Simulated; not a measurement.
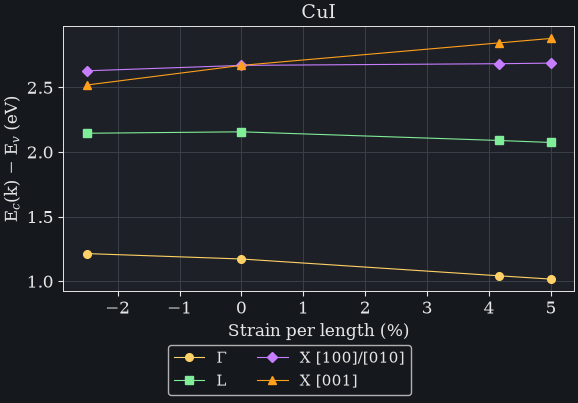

Lowest conduction level at each named k point, counted from the valence-band top at Γ.

System: zincblende CuI, space group F-43m, 2 atoms in the primitive cell, relaxed with r2SCAN; unstrained, cubic a = 6.024 Å. The cell is strained along z with the other two lengths held; symmetry fixes the atoms. Points keep the names of the unstrained cell; those that the strain makes unlike carry their directions on the cubic axes x, y, z. Level of theory: PBE, built-in PAW set, no spin polarisation, no spin-orbit coupling, 8×8×8 k mesh, 420 eV cutoff, Fermi-Dirac smearing of 0.02 eV.

Question: How does the strain split the X points of the conduction band?

Answer: Unstrained, the X points are equivalent. At +5 % the lowest conduction level is 2.69 eV at X [100]/[010] and 2.88 eV at X [001] above the valence top, a splitting of 0.19 eV, or 38 meV for each 1 % of strain on average.

Question: Which of these conduction levels is lowest, and does that change?

Answer: The lowest is the one at Γ, over the whole range, so among these points the gap stays direct.

The values:
| strain | Γ (eV) | L (eV) | X [100]/[010] (eV) | X [001] (eV) |
| --- | --- | --- | --- | --- |
| −2.5 % | 1.21 | 2.15 | 2.63 | 2.52 |
| 0 % | 1.17 | 2.16 | 2.67 | 2.67 |
| +4.16 % | 1.04 | 2.09 | 2.68 | 2.84 |
| +5 % | 1.02 | 2.07 | 2.69 | 2.88 |

The strain splits the threefold valence top at Γ, and levels count from its highest part. Spin-orbit coupling is left out, which matters for I. LDA, GGA and most meta-GGA functionals understate gaps.

Run times: 4 timed runs behind this (PBE single point; inputs of 2 atoms) needed 1.3 to 2.6 s of wall time each, on 4 threads of AMD EPYC 7R43 (Zen 3) or Arm Neoverse V2 (where recorded). Launch command of the longest: `dft run input.yaml --threads 4 --pin off --max-ram 4608MiB --backend cpu --events-out ev --progress --plain --runs-dir out`. Some hosts were shared with other jobs. The program was a development build.
